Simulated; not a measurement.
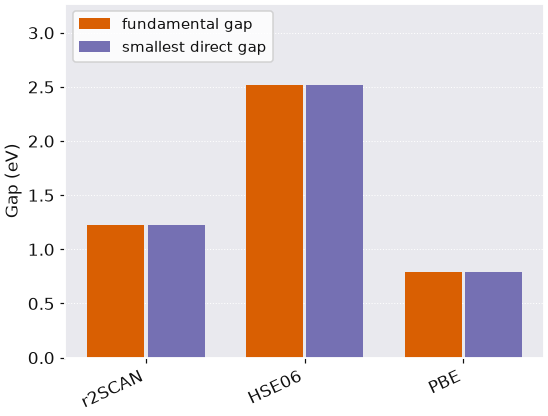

Gaps of ZnO, space group P2_1, 4 atoms in the cell, wurtzite type, shear (xy) strain −1.5%, at several levels of theory on one cell (plane waves and PAW; edges over the mesh and the special points).

> How does the gap depend on the level, and does its kind change?

In rising order: PBE 0.79 eV, r2SCAN 1.22 eV and HSE06 2.51 eV. It is direct at every level.

Wall times with 4 atoms in the input: PBE single point, 16 s; r2SCAN single point, 40 s; HSE06 single point, 2.5 min. They ran on 2 threads (processor not recorded). This isn't a like-for-like benchmark. The program was a development build.
